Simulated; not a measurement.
GW calculation of BeS

System: BeS (Fm-3m, 2 atoms in the cell).
Method: DFT, LDA, plane waves, PAW, no spin polarisation.

The structure was built on a prototype by a generator. The geometry comes from this level: r2SCAN. It belongs to a series of runs on one base structure; here: G0W0 settings. Figures and captions count atoms from 1; the log counts them from 0 in places.

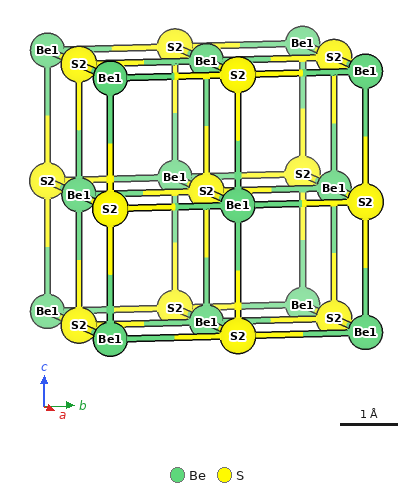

Fig. 1: The structure as given in the input (ball-and-stick view of the cell 4 times as large as that of the calculation, set on its symmetry axes, seen slightly off an axis; atoms are numbered from 1 in the order of the input).

Input:
```yaml
crystal:
  lattice:
    - [0.0, 2.3172971969, 2.3172971969]
    - [2.3172971969, 0.0, 2.3172971969]
    - [2.3172971969, 2.3172971969, 0.0]
  atoms:
    - { symbol: Be, position: [0.0, 0.0, 0.0] }
    - { symbol: S, position: [0.5, 0.5, 0.5] }
kpoints:
  mp_grid: { grid: [4, 4, 4] }
hamiltonian:
  xc: lda
scf:
  occupations: { method: fixed }
gw:
  n_empty_bands: 30
  ecut_chi: 40
  qp_bands: [v1, c1]
  qp_kpoints: band_edges
  screening: { model: contour_deformation }
```

Command:
```bash
dft run input.yaml --threads 4 --pin off --max-ram 3686MiB --backend cpu --events-out ev --progress --plain --runs-dir out
```

The program's output:
```
Engine: dft, aarch64-unknown-linux-gnu
Pseudopotentials: kind: paw
Pseudopotential: Be, paw, valence charge 2, recommended cutoff 420 eV (normal), Be.paw
Pseudopotential: S, paw, valence charge 6, recommended cutoff 420 eV (normal), S.paw
Functional definition: SPW92
  exchange = slater_x
  correlation = pw_c
Crystal: 2 atoms, lattice volume = 24.887 Å³
Basis set: ecut = 420 eV, 531 PW (Γ)
Bands: 8, of which v1, the nominal top of the filled ones, is band 4 counted from 1 (3 counted from 0)
Symmetry: 48 space group operations
Space group: Fm-3m (ITA 225), of the structure as read, at distance tolerance 2.9e-5 Å
k-points: 8 of 64
Non-local potential: Be, projectors of the file, l = 0: 2, l = 1: 2, l = 2: 1
Non-local potential: S, projectors of the file, l = 0: 2, l = 1: 2, l = 2: 2
PAW form: soft (Blöchl's): semilocal exchange-correlation on the pseudo side does not see the compensation charge
PAW frozen core: Be, regenerated for the run's functional, and the local potential with it (the file was generated under x = pbe(κ = 0.804, μ = 0.2195149727645171), c = pbe(β = 0.06672455060314922))
PAW frozen core: S, regenerated for the run's functional, and the local potential with it (the file was generated under x = pbe(κ = 0.804, μ = 0.2195149727645171), c = pbe(β = 0.06672455060314922))
PAW one-centre angular grid: Be, 110 points (default); XC on 64 Gauss nodes
PAW one-centre angular grid: S, 110 points (default); XC on 64 Gauss nodes
Initial density: superposition of atomic densities (neutral atoms: chi_scale 0, normalization atom), corrected by the library's trained network
Initial wavefunctions: pseudopotential atomic-orbital guess
Functional: x = slater, c = lda
SCF iter   1: F=—  HF=-958.833008 eV  |F-HF|=—  |Δ(HF+E_count)|=         —  Δρ=5.12e-3  dr2=5.46e-3  ethr=1.77e-3  ⟨swp⟩=4.5  Hψ=454  notcnv=0  defer=12
preconditioner: auto → none  [insulator: Δε(μ)=1.272 eV  Ē_g=12.394 eV  n_scr=0 (ndim 8)  ℏωp=21.1 eV  f_vac=0.000  ε∞_Penn≈3.9]
SCF iter   2: F=—  HF=-958.830958 eV  |F-HF|=—  |Δ(HF+E_count)|=   2.05e-3  Δρ=1.51e-3  dr2=3.55e-4  ethr=6.82e-5  ⟨swp⟩=2.8  Hψ=176  notcnv=0  defer=13
SCF iter   3: F=—  HF=-958.830843 eV  |F-HF|=—  |Δ(HF+E_count)|=   1.15e-4  Δρ=7.73e-4  dr2=5.58e-5  ethr=4.44e-6  ⟨swp⟩=1.4  Hψ=70  notcnv=0  defer=12
SCF iter   4: F=—  HF=-958.830815 eV  |F-HF|=—  |Δ(HF+E_count)|=   2.79e-5  Δρ=5.62e-5  dr2=2.98e-7  ethr=6.98e-7  ⟨swp⟩=1.5  Hψ=75  notcnv=0
iter 5 did not close the SCF: its close was put off for the readings that it lacked (scf_convergence_deferred on its scf_iter line)
SCF iter   5: F=-958.830815 eV  HF=-958.830815 eV  |F-HF|=2.18e-9  |Δ(HF+E_count)|=   1.34e-7  Δρ=4.44e-6  dr2=3.88e-9  ethr=3.73e-9  ⟨swp⟩=2.5  Hψ=98  notcnv=0
SCF iter   6: F=-958.830815 eV  HF=-958.830815 eV  |F-HF|=1.02e-12  |Δ(HF+E_count)|=   1.21e-9  Δρ=4.65e-7  dr2=1.19e-11  ethr=4.85e-11  ⟨swp⟩=3.0  Hψ=346  notcnv=0
SCF 1 converged in 6 iterations: F = -958.830815 eV  dr2 = 1.19e-11
  greatest PAW one-centre occupation: 0.838 electrons in one spin orbital (limit 2), on the S atom at site 1 (counted from 0), in its partial waves of l = 0
NSCF: frozen V_eff on 8 k-points
G₀W₀ screening: q 1/8
G₀W₀ screening: q 2/8 (q-point 5)
G₀W₀ screening: q 3/8 (q-point 6)
G₀W₀ screening: q 4/8 (q-point 2)
G₀W₀ screening: q 5/8 (q-point 4)
G₀W₀ screening: q 6/8 (q-point 8)
G₀W₀ screening: q 7/8 (q-point 3)
G₀W₀ screening: q 8/8 (q-point 7)
G₀W₀ self-energy: k 1/6
G₀W₀ self-energy: k 2/6
G₀W₀ self-energy: k 3/6
G₀W₀ self-energy: k 4/6
G₀W₀ self-energy: k 5/6
G₀W₀ self-energy: k 6/6
NSCF: frozen V_eff on 1 k-points
SCF converged after 6 iterations
Free energy (F): -958.830815 eV
Harris-Foulkes:  -958.830815 eV  (|F-HF|=1.02e-12)
Internal energy: -958.830815 eV  (E = F + TS)
E sigma→0 (E₀):  -958.830815 eV
Fermi energy:    7.497393 eV
--- Per-component energies (eV) ---
  E_band       = 16.145427
  E_kinetic    = 128.488565
  E_local      = -80.709378  (includes V_loc(G=0)·N_el)
  E_nonlocal   = 33.136726
  E_hartree    = 25.708285
  E_xc         = -116.449879
  E_vxc        = -109.425644  (∫ρ·V_xc dr)
  E_paw        = -623.656577  (= ΣΔE_a)
  E_vpaw       = -6.761421  (= ΣTr[D̂ρ^β])
  E_aug_tail   = 0.000001  (compensation charges beyond the density's cutoff)
  E_ewald      = -325.532042
  E_core_change = 0.183485  (= ΣΔE_core)
  E_smearing   = -0.000000  (= −TS)
  E_closure    = -0.000000  (closes the sum)
  Σ components = -958.830815   (vs F -958.830815, Δ=0.00e0)
--- Band table (eV; the first three rows and the last of 8) ---
  k-point 0: bands = ["-7.2535", "7.4974", "7.4974", "7.4974", "12.9746", "16.4736", "16.4736", "16.4736"]
  k-point 1: bands = ["-6.3727", "3.6946", "7.3343", "7.3343", "12.7715", "13.3911", "13.3911", "17.2925"]
  k-point 2: bands = ["-4.9812", "0.5602", "7.3088", "7.3088", "11.5660", "11.5660", "11.7598", "17.8859"]
  k-point 7: bands = ["-3.8854", "2.3309", "2.3309", "3.8469", "12.6665", "13.1373", "16.9312", "16.9312"]
--- G₀W₀: contour deformation, 6 samples at zero and on the imaginary axis and 1 off it, 64 q-points, 30 empty bands' worth ---
  eigenvalues of the whole cell's RPA ε∞ on this k-mesh (on a slab, of 1 + 4πα/V) = 13.1707, 13.1707, 13.1707; static W/v taken at q = 0 is 0.075926
  bands read: the sum over 34 bands ends inside a degenerate multiplet in 1 slot, whose members it reads at an even weight; the widest, k=0: bands 33 to 35 (counted from 1) at 2/3 each
  gw.qp_kpoints: band_edges: 6 of 8 stored k-points solved, in 1 pass; an edge of the gap read off the rows below is read off those points alone
    valence top: of the k-points left out ik 3 came nearest to being solved in a further pass, in band 4 (counted from 1, as in the quasiparticle table): it holds the edge there only if its correction is more favourable than any solved in that band by at least 1.722 eV; those differ by 0.239 eV
    conduction bottom: of the k-points left out ik 3 came nearest to being solved in a further pass, in band 5 (counted from 1, as in the quasiparticle table): it holds the edge there only if its correction is more favourable than any solved in that band by at least 2.041 eV; those differ by 0.310 eV
    ik  band        ε_KS         Σx   Σc(E_QP)       V_xc       Z   E_QP_lin       E_QP  E_QP is
     0     4      7.4974   -18.2620     2.5461   -15.8164  0.7845     7.5979     7.5980  root
     0     5     12.9746    -9.3979    -5.0737   -15.2705  0.7753    13.7819    13.7735  root
     1     4      7.3343   -18.1893     2.5098   -15.7644  0.7853     7.4191     7.4192  root
     1     5     12.7715    -7.1434    -4.8644   -12.8411  0.7906    13.6129    13.6048  root
     2     4      7.3088   -18.5192     2.5703   -16.0131  0.7865     7.3729     7.3729  root
     2     5     11.5660    -5.7664    -4.5448   -11.1887  0.7938    12.4563    12.4435  root
     4     4      5.5849   -17.4834     2.8828   -14.5371  0.7716     5.5213     5.5214  root
     4     5     10.2689    -7.0118    -4.2104   -11.9237  0.7926    10.9751    10.9704  root
     5     4      7.0422   -17.9093     2.4622   -15.5097  0.7856     7.1048     7.1048  root
     5     5     11.5497    -6.4250    -4.5969   -11.8104  0.7925    12.3478    12.3382  root
     6     4      4.6013   -17.5550     3.2611   -14.1551  0.7602     4.4623     4.4625  root
     6     5      8.7230    -7.9235    -3.8167   -12.3072  0.7931     9.2923     9.2900  root
```

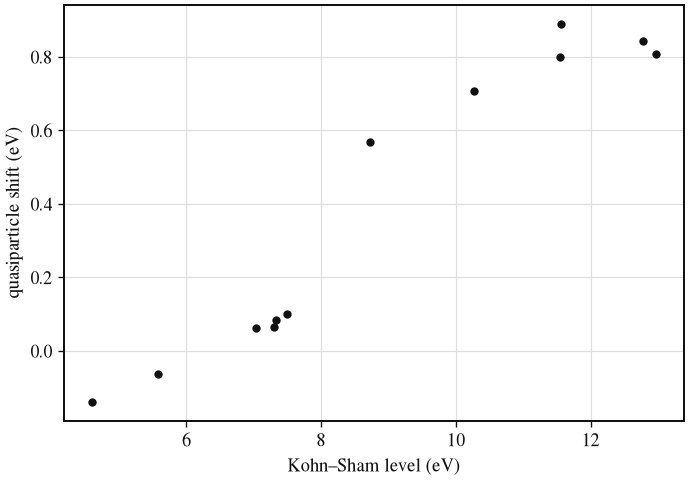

Fig. 2: Quasiparticle corrections (linearised) against the Kohn–Sham levels, for the bands and k-points computed. On this mesh the gap goes from 1.23 to 1.69 eV.

Summary:

| quantity | value |
| --- | --- |
| outcome | converged |
| space group (tolerance 0.01 Å) | Fm-3m (225) |
| electrons treated | 8 |
| free energy | −958.8308 eV |
| Fermi energy | 7.497 eV |
| gap on the k-point mesh | 1.23 eV |
| quasiparticle gap on the mesh | 1.69 eV |
| hardware | 4 threads of Arm Neoverse V2, 24 GiB of memory available, shared host |
| wall time | 0.52 s (CPU time 1.3 s) |
| peak memory | 0.25 GiB |

Notes:

Settings noted for this run: G0W0 settings. The GW levels are not extrapolated in basis or mesh.
